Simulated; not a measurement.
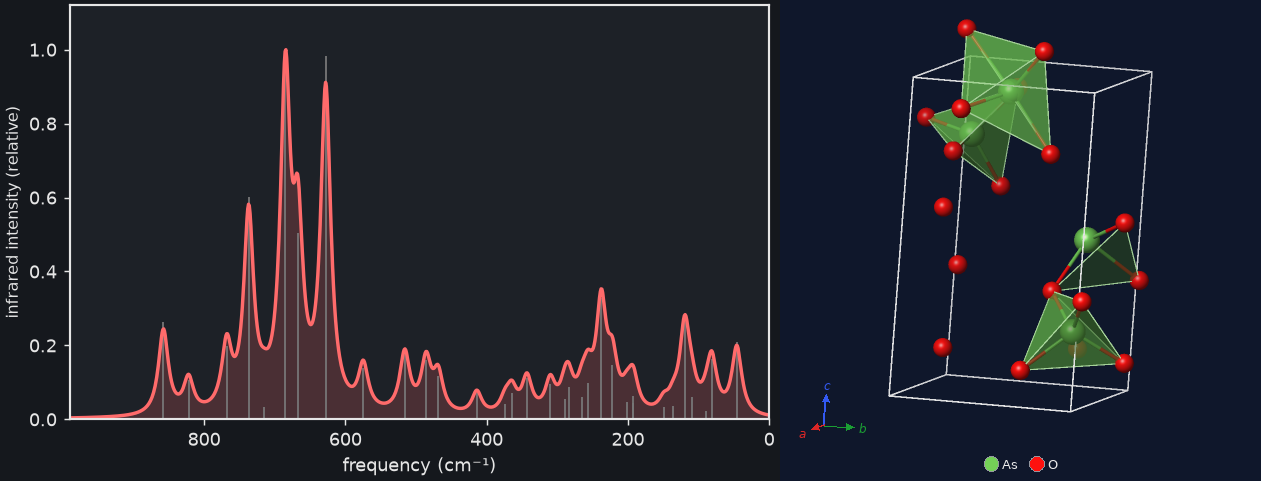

Figure. Infrared spectrum of the zone-centre phonons for AsO₂, space group P1 (No. 1) (cell built by us, not taken from a database). Lines are broadened by Lorentzians of 17 cm⁻¹ full width; the spectrum is scaled to its strongest line. These are zero-field (TO) frequencies; inactive modes don't show. The conventional cell is drawn beside the plot.

The strongest infrared line is at 684.9 cm⁻¹, followed by 627.8 (98 % of it), 736.9 (60 % of it) and 667.1 (50 % of it).

Computed with an electronic-structure code: infrared-active and silent optical phonons at the zone centre of an insulator with atoms at rest in the given cell, intensity summed over the level, zero macroscopic field, imaginary frequencies are negative; PAW. Level: PBE, no spin polarisation.

wave cutoff 420 eV; k mesh 6×6×4; occupations fixed; pressure 0 GPa.

The given structure:
```
CELL_PARAMETERS angstrom
4.83950 0.00302 -0.01140
-0.62794 4.83167 0.00311
-2.02380 -0.52603 8.20121
ATOMIC_POSITIONS crystal
As 0.81486 0.48485 0.96653
As 0.53487 0.87752 0.50146
As 0.96953 0.96924 0.24701
As 0.06324 0.05947 0.76214
O 0.78771 0.20927 0.14819
O 0.07470 0.73035 0.12173
O 0.10390 0.30731 0.92371
O 0.87931 0.74812 0.78731
O 0.75601 0.77432 0.35083
O 0.30567 0.11048 0.37097
O 0.82082 0.16523 0.58866
O 0.38938 0.06383 0.73146
```

Cost: the PBE phonon run behind this needed 25 min on 4 threads of AMD EPYC 7R43 (Zen 3), with a peak memory of 3.8 GiB. Command: `dft run input.yaml --threads 4 --pin off --max-ram 8192MiB --backend cpu --events-out ev --progress --plain --runs-dir out`. The host was shared with other jobs. The program was a development build.
